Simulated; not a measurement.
The input:

```
crystal:
  lattice:
    - [4.2175463533, 0.0, 0.0]
    - [0.0, 4.2175463533, 0.0]
    - [0.0, 0.0, 2.8613281089]
  atoms:
    - { symbol: Al, position: [0.0, 0.5, 0.5] }
    - { symbol: Al, position: [0.5, 0.0, 0.5] }
    - { symbol: Ru, position: [0.0, 0.0, 0.0] }
basis:
  ecutwfc: 420
kpoints:
  mp_grid: { grid: [12, 12, 16] }
  band_path:
    path:
      - [[0.0, 0.0, 0.0], [0.0, 0.5, 0.0], [0.5, 0.5, 0.0], [0.0, 0.0, 0.0], [0.0, 0.0, 0.5], [0.0, 0.5, 0.5], [0.5, 0.5, 0.5], [0.0, 0.0, 0.5]]
      - [[0.0, 0.5, 0.0], [0.0, 0.5, 0.5]]
      - [[0.5, 0.5, 0.0], [0.5, 0.5, 0.5]]
    npoints: 14
hamiltonian:
  xc: pbe
scf:
  occupations: { method: gaussian, width: 0.1 }
  n_extra_bands: 7
output:
  forces: true
  stress: true
  eigenvalues: true
  populations: true
  dos: { projected: true, de: 0.02, nscf_kmesh: { grid: [15, 15, 20] } }
  bader: true
  write_density: true
  write_potential: true
  elf: true
  volumetric_format: npy
```

Run as:
```bash
dft run input.yaml --threads 1 --pin off --max-ram 2560MiB --backend cpu --events-out ev --progress --plain --runs-dir out
```

What will the band structure and density of states look like? The path is Γ–X–M–Γ–Z–R–A–Z|X–R|M–A.

A metal: 3 bands cross the Fermi level along this path. Bands cross the Fermi level on Γ–X, X–M, Γ–Z, Z–R, R–A, A–Z and M–A, and not on M–Γ and X–R. At R the nearest levels lie 1.29 eV below and 1.20 eV above the Fermi level. The density of states at the Fermi level is about 1.1 per eV and cell (mean within 0.25 eV), or 0.38 per atom.

The structure is an invented one, so it need not be a known or stable phase.

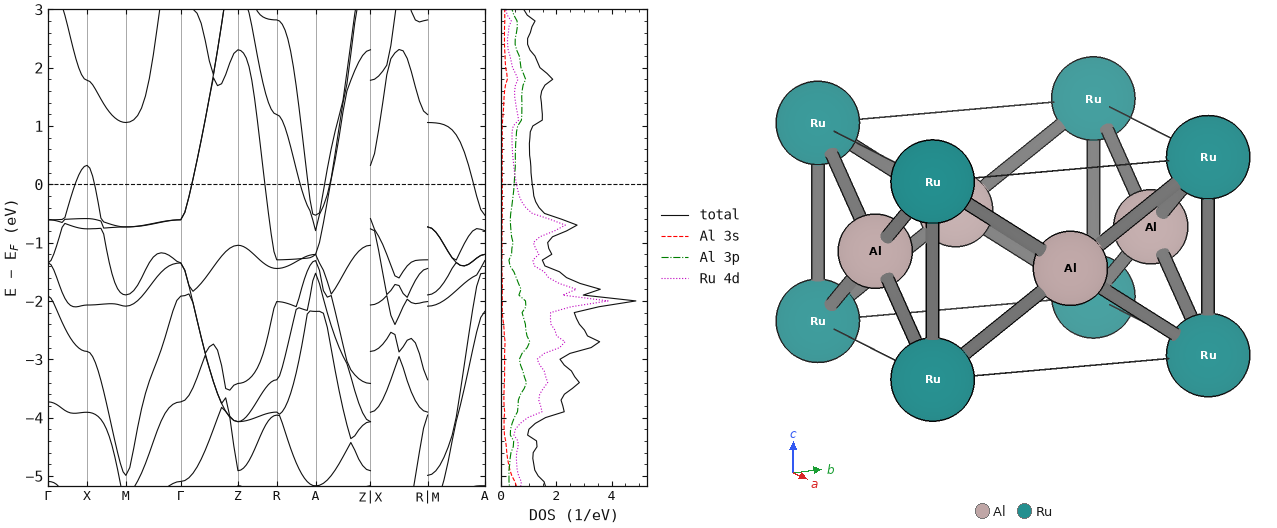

Band structure and density of states, beside the structure. Energies are counted from the Fermi level. The partial curves are projected on Löwdin-orthogonalised atomic shells.

Run time: the PBE single point behind this (3 atoms in its input) needed 79 s on one thread of Intel Xeon Platinum 8259CL (Skylake/Cascade Lake), with a peak memory of 0.56 GiB. The host was shared with other jobs. The program was a development build.
